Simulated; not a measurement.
System: Ta, space group Fd-3m (No. 227).

The given structure:
```cif
data_structure
_symmetry_space_group_name_H-M 'P 1'
_symmetry_Int_Tables_number 1
_cell_length_a 4.3571
_cell_length_b 4.3571
_cell_length_c 4.3571
_cell_angle_alpha 60.000
_cell_angle_beta 60.000
_cell_angle_gamma 60.000
_cell_volume 58.49
loop_
_atom_site_label
_atom_site_type_symbol
_atom_site_fract_x
_atom_site_fract_y
_atom_site_fract_z
_atom_site_occupancy
Ta1 Ta 0.12500 0.12500 0.12500 1
Ta2 Ta 0.87500 0.87500 0.87500 1
```

One of the inputs:
```
crystal:
  lattice:
    - [0.0, 3.0393117092, 3.0393117092]
    - [3.0393117092, 0.0, 3.0393117092]
    - [3.0393117092, 3.0393117092, 0.0]
  atoms:
    - { symbol: Ta, position: [0.125, 0.125, 0.125] }
    - { symbol: Ta, position: [0.875, 0.875, 0.875] }
hamiltonian:
  xc: rpbe
  pseudopotentials:
    kind: paw
    paw:
      Ta: "pseudopotentials/Ta.paw"
basis:
  ecutwfc: 420
  fft_grid_basis: typed
kpoints:
  mp_grid: { grid: [10, 10, 10], shift: [0, 0, 0] }
magnetization:
  spin_polarized: false
scf:
  occupations: { method: fermi_dirac, width: 0.1 }
  lower_state_search: "off"
output:
  stress: true
  write_density: true
  write_potential: true
  elf: true
  volumetric_format: npy
```

Calculation: plane-wave DFT, scalar-relativistic PAW made under PBE with cores redone for the functional, no dispersion; the given relaxed cell is scaled uniformly, energy at zero smearing counts from the unscaled cell, pressure at the given Fermi-Dirac smearing is positive in compression. Level: RPBE, no spin polarisation.

```tsv
setting	value
wave cutoff	420 eV
smearing width	0.1 eV
k mesh	10×10×10
```

V(given) is 29.25 Å³/atom.

Describe the result: the energy change per atom and pressure against V/V(given). The V/V(given) takes the values 0.88, 0.92, 0.96, 1.00, 1.04, 1.08, 1.12.

A third-order Birch–Murnaghan fit gives V0 = 29.18 Å³/atom, B0 = 66.5 GPa and B′ = 3.3. The energy change per atom is 101 meV at V/V(given) 0.88 and 77 meV at 1.12; the lowest computed point is at V/V(given) 1.00 (0 meV), in a single well. The pressure falls from 10.32 GPa at V/V(given) 0.88 to −6.11 GPa at 1.12, and changes sign near 1.00.

```csv
V/V(given),energy change per atom (meV),pressure (GPa)
0.88,101,10.32
0.92,41,6.26
0.96,9,2.85
1.00,0,0.00
1.04,10,-2.41
1.08,37,-4.43
1.12,77,-6.11
```

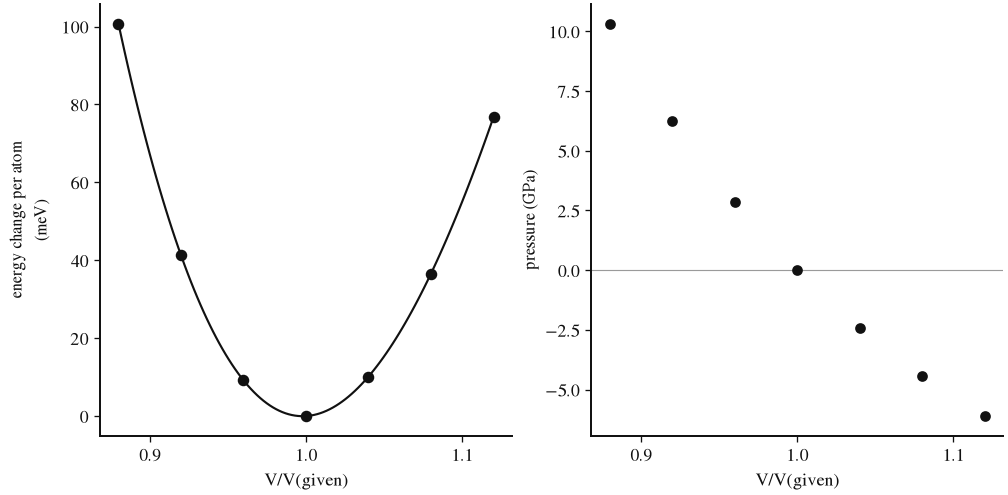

Run times: 7 timed runs behind this (RPBE equation of state; inputs of 2 atoms) took 0.91 to 1.4 s of wall time each (median 1.2 s), on 2 threads of Arm Neoverse V2. The hosts were shared, and the program was a development build.
